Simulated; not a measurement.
Run report: AgAu, density-of-states calculation (part 2 of 2)

Continued. System: AgAu (P4₂22, 16 atoms in the cell). Method: DFT PBE, scalar-relativistic, plane waves, PAW, no spin polarisation; cutoff 420 eV, 4×6×6 k-mesh, Gaussian smearing of 0.1 eV. The structure was built on a prototype by a generator; it need not be a known phase. It belongs to a series of runs on one base structure; here: elements placed on the bcc lattice at random, relaxed.

Geometry of the input (Å; fractional positions):
```
8.1540  0.0000  0.0000
0.0000  5.9277  0.0000
-0.0000  0.0000  5.9276
Ag 0.9995  0.5000  0.9998
Ag 0.4995  1.0000  0.4998
Ag 0.7496  0.2505  0.2503
Ag 0.9996  0.5000  0.4998
Ag 0.2495  0.7494  0.2503
Ag 0.2495  0.2505  0.7493
Ag 0.4995  0.4999  0.4998
Ag 0.7495  0.7494  0.7493
Au 0.9995  1.0000  0.9998
Au 0.4996  1.0000  0.9998
Au 0.9995  1.0000  0.4998
Au 0.2495  0.2512  0.2510
Au 0.4995  0.5000  0.9998
Au 0.7495  0.7487  0.2510
Au 0.7495  0.2512  0.7486
Au 0.2496  0.7487  0.7486
```

## Output, continued
```
  k-point 0: bands = ["-87.5026", "-87.5011", "-87.4987", "-87.4986", "-87.4986", "-87.4973", "-87.4755", "-87.4753", "-74.0229", "-74.0224", "-74.0099", "-74.0093", "-73.9963", "-73.9963", "-73.9963", "-73.9952", "-39.0022", "-39.0006", "-39.0006", "-38.9722", "-38.9632", "-38.9632", "-38.9617", "-38.9538", "-38.9538", "-38.9518", "-38.9492", "-38.9432", "-38.9432", "-38.9430", "-38.9409", "-38.9138", "-38.9120", "-38.9120", "-38.9072", "-38.9072", "-38.8957", "-38.8939", "-38.8844", "-38.8844",
      "-37.5480", "-37.5480", "-37.5384", "-37.5140", "-37.5095", "-37.5095", "-37.5077", "-37.5025", "-37.4933", "-37.4933", "-37.4903", "-37.4825", "-37.4825", "-37.4751", "-37.4723", "-37.4674", "-37.4674", "-37.4630", "-37.4630", "-37.4627", "-37.4591", "-37.4591", "-37.4569", "-37.4543", "9.2876", "11.1377", "11.2858", "11.2978", "11.2978", "11.3056", "11.4350", "11.5204", "11.6286", "11.6454", "11.6494", "11.6494", "11.6575", "12.3435", "12.3520", "12.4450",
      "12.4660", "12.4782", "12.4807", "12.4808", "12.5002", "12.9070", "12.9071", "12.9313", "12.9313", "12.9318", "12.9345", "12.9529", "12.9530", "13.1376", "13.1377", "13.1458", "13.1555", "13.1827", "13.1827", "13.1933", "13.2001", "13.2166", "13.2167", "13.3085", "13.3168", "13.3501", "13.3502", "13.3978", "13.9108", "13.9167", "13.9604", "13.9605", "14.0580", "14.1082", "14.1083", "14.1107", "14.1486", "14.1486", "14.2475", "14.3390",
      "14.3573", "14.3613", "14.4097", "14.4547", "14.4548", "14.6823", "14.7095", "14.8008", "15.0987", "15.1637", "15.1954", "15.2400", "15.2400", "15.3699", "15.3707", "15.3708", "15.4387", "15.4598", "15.5096", "15.5225", "15.5696", "15.6492", "15.6726", "15.6736", "15.6736", "15.7996", "15.7996", "17.0584", "17.0586", "17.2154", "17.2615", "17.2793", "17.2794", "17.2795", "17.2873", "19.0369", "19.0369", "19.4951", "20.7200", "20.7306"]
  k-point 1: bands = ["-87.5025", "-87.5012", "-87.4987", "-87.4986", "-87.4985", "-87.4974", "-87.4755", "-87.4753", "-74.0229", "-74.0224", "-74.0099", "-74.0093", "-73.9963", "-73.9963", "-73.9962", "-73.9952", "-39.0028", "-38.9989", "-38.9964", "-38.9720", "-38.9643", "-38.9635", "-38.9613", "-38.9572", "-38.9545", "-38.9497", "-38.9491", "-38.9455", "-38.9426", "-38.9408", "-38.9385", "-38.9151", "-38.9123", "-38.9117", "-38.9072", "-38.9061", "-38.8957", "-38.8942", "-38.8884", "-38.8844",
      "-37.5486", "-37.5441", "-37.5373", "-37.5153", "-37.5119", "-37.5100", "-37.5052", "-37.5019", "-37.4946", "-37.4937", "-37.4923", "-37.4823", "-37.4817", "-37.4751", "-37.4723", "-37.4678", "-37.4672", "-37.4642", "-37.4632", "-37.4625", "-37.4594", "-37.4591", "-37.4572", "-37.4543", "9.4284", "11.2087", "11.3439", "11.3520", "11.3772", "11.3833", "11.5103", "11.5927", "11.6875", "11.7099", "11.7107", "11.7266", "11.7317", "12.1615", "12.3970", "12.4050",
      "12.4388", "12.4954", "12.5107", "12.5905", "12.5941", "12.7842", "12.7919", "12.8213", "12.8239", "12.8330", "12.9798", "12.9811", "13.0118", "13.0138", "13.0454", "13.0854", "13.0887", "13.1617", "13.1876", "13.1967", "13.1981", "13.2538", "13.3078", "13.3259", "13.3592", "13.3813", "13.4245", "13.4494", "13.7213", "13.7467", "13.8841", "13.9768", "14.0227", "14.0752", "14.1279", "14.1590", "14.1769", "14.2541", "14.3457", "14.3789",
      "14.4200", "14.4968", "14.5668", "14.6392", "14.6424", "14.6936", "14.8049", "14.8236", "14.9665", "14.9685", "14.9963", "15.0478", "15.0888", "15.2236", "15.2367", "15.2615", "15.3262", "15.3491", "15.3600", "15.3808", "15.4262", "15.4395", "15.5069", "15.5963", "15.6514", "15.6881", "15.7559", "16.0774", "16.7277", "16.8519", "17.2968", "17.3086", "17.8190", "17.8339", "18.4808", "18.7607", "18.7809", "19.9232", "20.7335", "21.0049"]
  k-point 2: bands = ["-87.5023", "-87.5015", "-87.4987", "-87.4987", "-87.4982", "-87.4976", "-87.4755", "-87.4753", "-74.0227", "-74.0223", "-74.0101", "-74.0094", "-73.9963", "-73.9963", "-73.9961", "-73.9953", "-39.0030", "-38.9960", "-38.9858", "-38.9715", "-38.9675", "-38.9656", "-38.9607", "-38.9595", "-38.9564", "-38.9503", "-38.9470", "-38.9465", "-38.9417", "-38.9404", "-38.9315", "-38.9165", "-38.9142", "-38.9122", "-38.9075", "-38.9040", "-38.8970", "-38.8956", "-38.8949", "-38.8844",
      "-37.5496", "-37.5351", "-37.5336", "-37.5183", "-37.5134", "-37.5120", "-37.5041", "-37.5011", "-37.4997", "-37.4948", "-37.4935", "-37.4821", "-37.4803", "-37.4751", "-37.4723", "-37.4700", "-37.4666", "-37.4657", "-37.4638", "-37.4622", "-37.4599", "-37.4589", "-37.4577", "-37.4543", "9.8292", "11.1499", "11.3892", "11.4638", "11.5401", "11.6214", "11.7030", "11.7770", "11.8015", "11.8707", "11.8735", "11.8855", "11.9529", "11.9859", "12.2089", "12.4055",
      "12.4273", "12.4808", "12.4835", "12.5273", "12.5433", "12.5442", "12.5498", "12.7567", "12.7690", "12.7915", "12.8476", "12.9420", "12.9425", "13.0580", "13.1477", "13.1614", "13.2624", "13.2875", "13.2972", "13.3146", "13.3221", "13.3369", "13.3770", "13.4576", "13.4664", "13.5251", "13.5605", "13.5664", "13.6163", "13.6256", "13.7481", "13.7913", "13.8599", "13.9367", "14.1373", "14.1384", "14.1834", "14.2340", "14.2653", "14.3412",
      "14.3443", "14.4426", "14.5301", "14.5427", "14.5893", "14.5929", "14.6617", "14.7067", "14.7522", "14.8100", "14.8277", "14.9542", "14.9564", "15.0113", "15.0404", "15.0792", "15.0973", "15.1999", "15.2479", "15.2901", "15.2949", "15.3138", "15.3726", "15.4699", "15.5274", "15.5308", "15.5930", "15.6612", "16.1976", "16.2599", "17.4783", "17.4857", "18.2200", "18.2414", "18.9141", "18.9221", "19.9473", "20.7328", "20.9247", "21.1640"]
  k-point 47: bands = ["-87.5024", "-87.5010", "-87.4988", "-87.4988", "-87.4987", "-87.4973", "-87.4755", "-87.4755", "-74.0225", "-74.0221", "-74.0100", "-74.0100", "-73.9963", "-73.9959", "-73.9959", "-73.9959", "-38.9982", "-38.9832", "-38.9832", "-38.9643", "-38.9637", "-38.9637", "-38.9609", "-38.9559", "-38.9540", "-38.9531", "-38.9446", "-38.9446", "-38.9442", "-38.9441", "-38.9434", "-38.9134", "-38.9114", "-38.9114", "-38.9081", "-38.9042", "-38.9035", "-38.8978", "-38.8978", "-38.8951",
      "-37.5378", "-37.5275", "-37.5275", "-37.5162", "-37.5100", "-37.5100", "-37.5099", "-37.5072", "-37.5019", "-37.5019", "-37.4972", "-37.4962", "-37.4789", "-37.4736", "-37.4736", "-37.4679", "-37.4674", "-37.4674", "-37.4664", "-37.4612", "-37.4604", "-37.4574", "-37.4574", "-37.4568", "11.3502", "11.4912", "11.4912", "11.8014", "11.8272", "12.1799", "12.1799", "12.3664", "12.4796", "12.5068", "12.5068", "12.5156", "12.5269", "12.5269", "12.5275", "12.5342",
      "12.5403", "12.5403", "12.5443", "12.5453", "12.5548", "12.5548", "12.5549", "12.5606", "12.7907", "12.8152", "12.8152", "12.8479", "12.8565", "12.8698", "12.8698", "12.8699", "12.9024", "12.9109", "12.9109", "12.9374", "12.9471", "12.9875", "12.9875", "12.9947", "13.2016", "13.2256", "13.2256", "13.2626", "13.2642", "13.3098", "13.3098", "13.3431", "14.0156", "14.0934", "14.0934", "14.1272", "14.1655", "14.1926", "14.1926", "14.2586",
      "14.2586", "14.2642", "14.2813", "14.3216", "14.3285", "14.4338", "14.4761", "14.4780", "14.4780", "14.5278", "14.5278", "14.5520", "14.6227", "14.6227", "14.6359", "14.6499", "14.8958", "14.8958", "14.9083", "14.9357", "15.2143", "15.2938", "15.3104", "15.3104", "15.4941", "15.4941", "15.5092", "15.6954", "15.7490", "15.8888", "15.8888", "15.9239", "19.8669", "19.9064", "19.9064", "20.0011", "20.2604", "20.3386", "20.3386", "20.3496"]
--- Löwdin populations: 16 sites ---
  site symbol       q [e]
     0     Ag     18.8214
     1     Ag     18.8214
     2     Ag     18.7962
     3     Ag     18.8103
     4     Ag     18.7962
     5     Ag     18.7962
     6     Ag     18.8103
     7     Ag     18.7962
     8     Au     18.9187
     9     Au     18.9187
    10     Au     18.8905
    11     Au     18.9273
    12     Au     18.8905
    13     Au     18.9273
    14     Au     18.9273
    15     Au     18.9273
  spilling = 0.007316 (of n_electrons = 304.000000)
```

## File populations.tsv
```
# site	symbol	l	j	q
# orbitals = lowdin
# n_electrons = 304.000000
# spilling = 0.007316
0	Ag	0_4S	-	1.994084
0	Ag	0_5S	-	0.964927
0	Ag	1_4P	-	5.998539
0	Ag	2_4D	-	9.863882
1	Ag	0_4S	-	1.994084
1	Ag	0_5S	-	0.964928
1	Ag	1_4P	-	5.998539
1	Ag	2_4D	-	9.863882
2	Ag	0_4S	-	1.994456
2	Ag	0_5S	-	0.946170
2	Ag	1_4P	-	5.998762
2	Ag	2_4D	-	9.856819
3	Ag	0_4S	-	1.994044
3	Ag	0_5S	-	0.958390
3	Ag	1_4P	-	5.998583
3	Ag	2_4D	-	9.859262
4	Ag	0_4S	-	1.994456
4	Ag	0_5S	-	0.946170
4	Ag	1_4P	-	5.998762
4	Ag	2_4D	-	9.856819
5	Ag	0_4S	-	1.994456
5	Ag	0_5S	-	0.946170
5	Ag	1_4P	-	5.998762
5	Ag	2_4D	-	9.856819
6	Ag	0_4S	-	1.994044
6	Ag	0_5S	-	0.958390
6	Ag	1_4P	-	5.998583
6	Ag	2_4D	-	9.859261
7	Ag	0_4S	-	1.994456
7	Ag	0_5S	-	0.946170
7	Ag	1_4P	-	5.998762
7	Ag	2_4D	-	9.856819
8	Au	0_5S	-	1.994463
8	Au	0_6S	-	1.151111
8	Au	1_5P	-	5.998375
8	Au	2_5D	-	9.774761
9	Au	0_5S	-	1.994463
9	Au	0_6S	-	1.151111
9	Au	1_5P	-	5.998375
9	Au	2_5D	-	9.774762
10	Au	0_5S	-	1.994386
10	Au	0_6S	-	1.132465
10	Au	1_5P	-	5.998419
10	Au	2_5D	-	9.765210
11	Au	0_5S	-	1.994105
11	Au	0_6S	-	1.157245
11	Au	1_5P	-	5.998180
11	Au	2_5D	-	9.777806
12	Au	0_5S	-	1.994386
12	Au	0_6S	-	1.132464
12	Au	1_5P	-	5.998419
12	Au	2_5D	-	9.765211
13	Au	0_5S	-	1.994105
13	Au	0_6S	-	1.157245
13	Au	1_5P	-	5.998180
13	Au	2_5D	-	9.777806
14	Au	0_5S	-	1.994105
14	Au	0_6S	-	1.157245
14	Au	1_5P	-	5.998180
14	Au	2_5D	-	9.777806
15	Au	0_5S	-	1.994105
15	Au	0_6S	-	1.157245
15	Au	1_5P	-	5.998180
15	Au	2_5D	-	9.777806
```

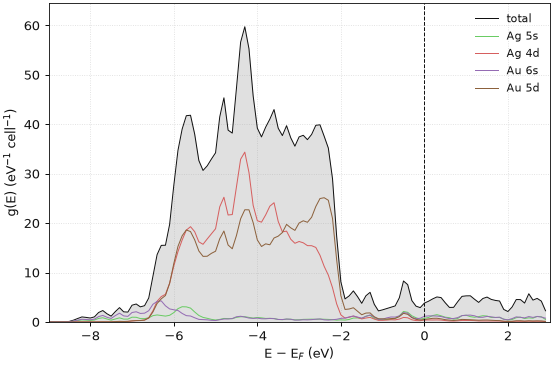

Density of states (projected on Löwdin-orthogonalised atomic shells), with energies from the Fermi level. There are states at the Fermi level: a metal at this level of theory.

Cost: the PBE single point behind this (16 atoms in its input) took 21 s of wall time on 4 threads of AMD EPYC 9R45 (Zen 5), with a peak memory of 2.2 GiB. Command: `dft run input.yaml --threads 4 --pin off --max-ram 9216MiB --backend cpu --events-out ev --progress --plain --runs-dir out`. The host was shared with other jobs. The program was a development build.
